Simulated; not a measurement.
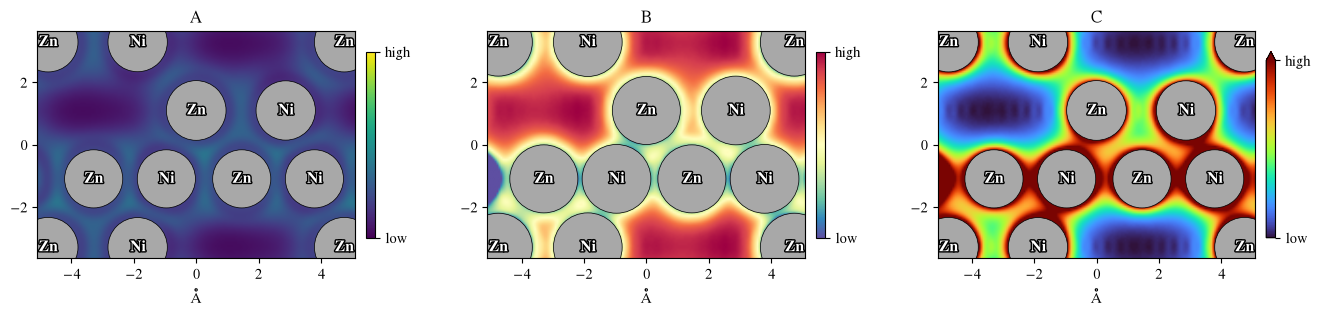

ZnNi: 3 fields on the (110) plane of the conventional cell, with unlabelled colour scales. Grey discs cover the atomic cores.

Space group P6₃mc; a generated structure, not necessarily the stable one; computed without spin polarisation.

Level of theory: DFT PBE, scalar-relativistic, plane waves, PAW.

> Match the panels to the quantities (electron localisation function, electrostatic potential energy of an electron and valence pseudo-density).

Panel A: electron localisation function. Panel B: electrostatic potential energy of an electron (low next to the atoms, rising into the space between them). Panel C: valence pseudo-density. From the grid: Zn–Ni (2.33 Å): ρ at the midpoint is about 0.4 e/Å³; the ELF is about 0.25 at the midpoint: no localised pair shows between them. Ni–Ni (2.38 Å): the density is about 0.39 e/Å³ at the midpoint; the ELF is about 0.25 at the midpoint: no localised pair shows between them.

A run of the PBE cell relaxation behind this (8 atoms in its input) took 7.7 min (wall time) on 2 threads of Intel Xeon Platinum 8488C (Sapphire Rapids). The host was shared with other jobs. The program was a development build.
